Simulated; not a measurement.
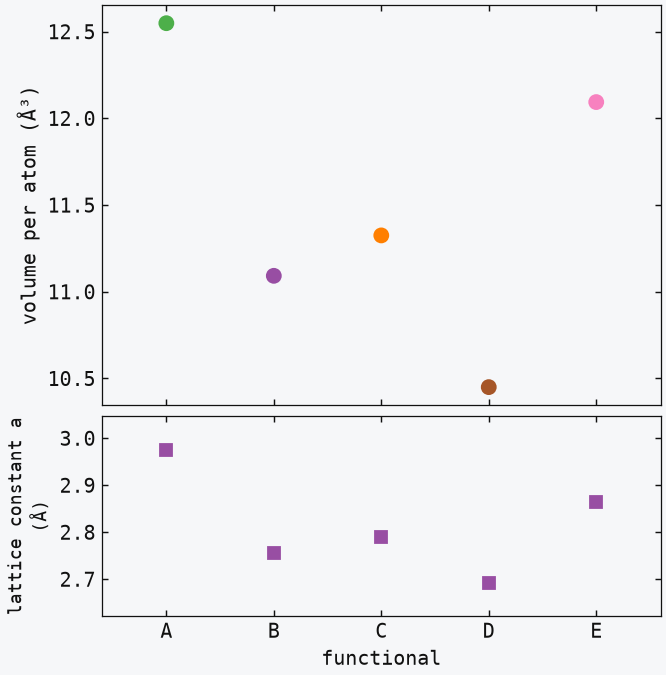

The plot gives the computed volume per atom by functional, with the lattice constant a below, for CuF. The labels are replaced by letters. In alphabetical order the cases are: HSE06; LDA; PBE; PBEsol; r2SCAN.

Method: relaxed lattice of one prototype by several density functionals, zero stress, symmetry kept, spin-unpolarised plane waves.

prototype wurtzite; atoms in cell 4; periodic directions 3.

Which letter stands for which functional?

A: HSE06 (12.5 Å³); B: PBEsol (11.1 Å³); C: r2SCAN (11.3 Å³); D: LDA (10.4 Å³); E: PBE (12.1 Å³).

Cost: 5 timed runs behind this (inputs of 4 atoms) needed 28 s to 3.9 min of wall time each (median 57 s), on 2 threads of Arm Neoverse V1. The hosts were shared, so the times are rough. The program was a development build.
